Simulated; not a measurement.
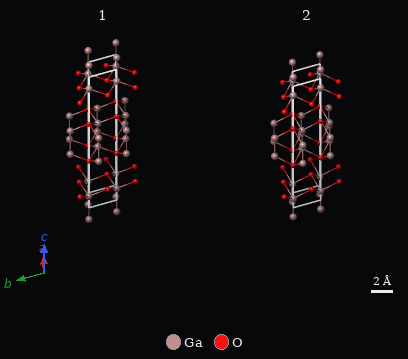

Two geometries of a crystal of GaO (a generated structure, set up in P-6m2) (coarse preliminary run), drawn at one scale. One is the start of a relaxation, the other its converged end. A ball-and-stick model of the cell of the calculation, seen from a free direction.

These are results of DFT PBE, scalar-relativistic, plane waves, PAW, not measurements. Set-up: plane-wave cutoff 420 eV; k-point mesh 6 × 6 × 2; occupations gaussian; smearing width 0.1 eV; no spin polarisation; cell and atoms relaxed; force threshold 0.05 eV/Å; at most 80 steps.

**Which geometry has the lower energy?**

Structure 1 is the relaxed one. After 6 accepted moves (8 points after the start) the energy has fallen by 579 meV per atom. Largest force component: 11 eV/Å at the start, 0.022 eV/Å at the end. The pressure goes from 8.71 to −0.06 GPa. At 2 points the geometry stayed and the basis and grid were re-selected for the new cell (energy shift of 4.5 meV per atom at most each time). The largest moves relative to the cell, 0.20 Å, are those of Ga atoms. By element the largest moves are Ga 0.20 Å, O 0.13 Å. Cell: a = b 3.075 → 3.105 Å (+1.0 %), c 13.077 → 14.071 Å (+7.6 %). Volume +9.7 %. Near-neighbour distances that change, for instance: Ga–Ga 1.962 → 2.507 Å, Ga–O 2.028 → 1.935 Å. Among the angles between lasting bonds that change: Ga–O–Ga 98.6° → 106.7°, O–Ga–O 98.6° → 106.7°, Ga–Ga–O 118.9° → 112.1°. The space group stays P-6m2 (No. 187). The run took 37 s on 2 threads of Arm Neoverse V2, on a shared host, peak memory 0.38 GiB.

Limits of the set-up: without a dispersion correction the spacing of layers or molecules that only dispersion holds together is unreliable.
